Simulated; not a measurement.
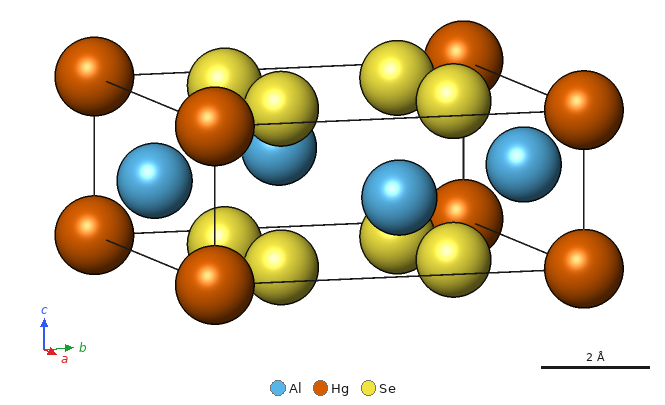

Shown here is a spheres-only view of the crystal, taken slightly off an axis. The parallelepiped is the conventional unit cell. Cell: a = 7.24 Å, b = 7.24 Å, c = 2.99 Å, α = 90.00°, β = 90.00°, γ = 90.00°.

Provenance: a structure type filled with these elements by a generator (whether the compound takes this form wasn't checked). Earlier steps of the study may have refined or changed the cell and positions. It went into a calculation with the program.

What structure is drawn here?

The stoichiometry is Al2HgSe4. Symmetry: P4/mmm (No. 123), primitive tetragonal lattice. Atoms per cell: 7 (2 Al, 1 Hg, 4 Se). The coordination shell of Al holds eight Se in a distorted cubic arrangement at about 3.0 Å. Each Hg has four Se in a square planar arrangement at about 2.7 Å. About every Se there are four Al and one Hg (about 3.0 Å to Al, 2.7 Å to Hg).

Level of theory: DFT PBE, scalar-relativistic, plane waves, PAW. Settings were a plane-wave cutoff of 420 eV, k-points on a 6×6×12 grid, Gaussian smearing of 0.1 eV, no spin polarisation.

Predict the gap.

No gap: in this calculation bands cross the Fermi level.

How charged are the atoms, by the Bader scheme?

Al +1.01 e; Hg +0.28 e; Se -0.58 e.

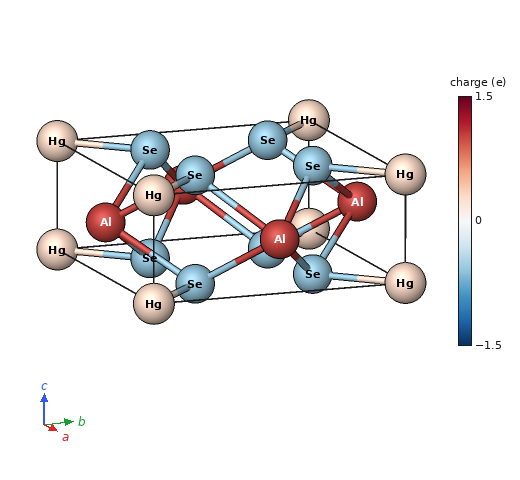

The atoms coloured by those charges. The run's cell of 7 atoms is drawn.

Is this the optimised geometry for these settings?

Yes. All forces vanish to within 0.01 eV/Å. The pressure is 0.0 GPa, close to zero.

The PBE single point behind this (7 atoms in its input) took 2.8 min of wall time on one thread of Arm Neoverse V1, with a peak memory of 0.98 GiB. Command: `dft run input.yaml --threads 1 --pin off --max-ram 2048MiB --backend cpu --events-out ev --progress --plain --runs-dir out`. The host was shared with other jobs. The program was a development build.
